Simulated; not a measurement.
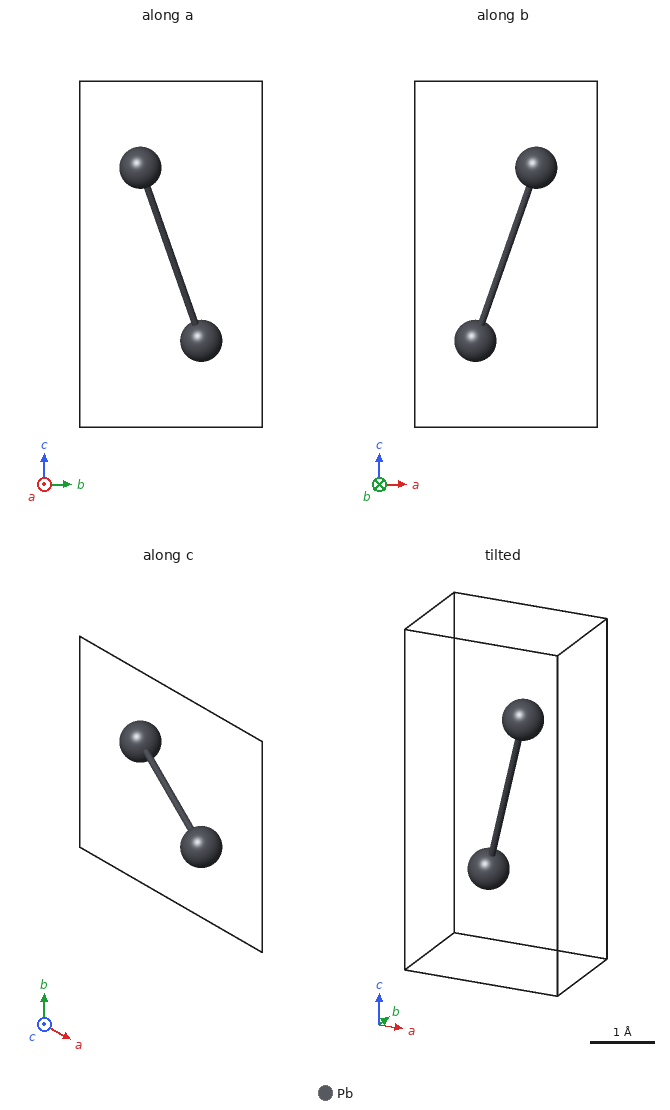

Drawn in the ball-and-stick manner and seen along the a axis, along the b axis, along the c axis and slightly off an axis. The conventional unit cell is drawn as a box.

Lattice parameters: a = 3.343 Å, b = 3.343 Å, c = 5.489 Å, α = 90.00°, β = 90.00°, γ = 120.00°.

**From the views, write a table of Wyckoff sites.**

Space group P6_3/mmc (No. 194).
| atom | site | x | y | z |
| --- | --- | --- | --- | --- |
| Pb | 2c | 0.3333 | 0.6667 | 0.2500 |

The structure comes from a structure type filled with this element by a generator (whether the element takes this form wasn't checked). Earlier steps of the study may have refined or changed the cell and positions. A calculation with the program used it as input.

At this level of theory the cell isn't at rest (compressed, at 6 GPa), so its distances can differ from those at equilibrium, the more so the softer the solid.

The run behind this (2 atoms in its input) needed 1.8 s of wall time on 2 threads (processor not recorded). The program was a development build.
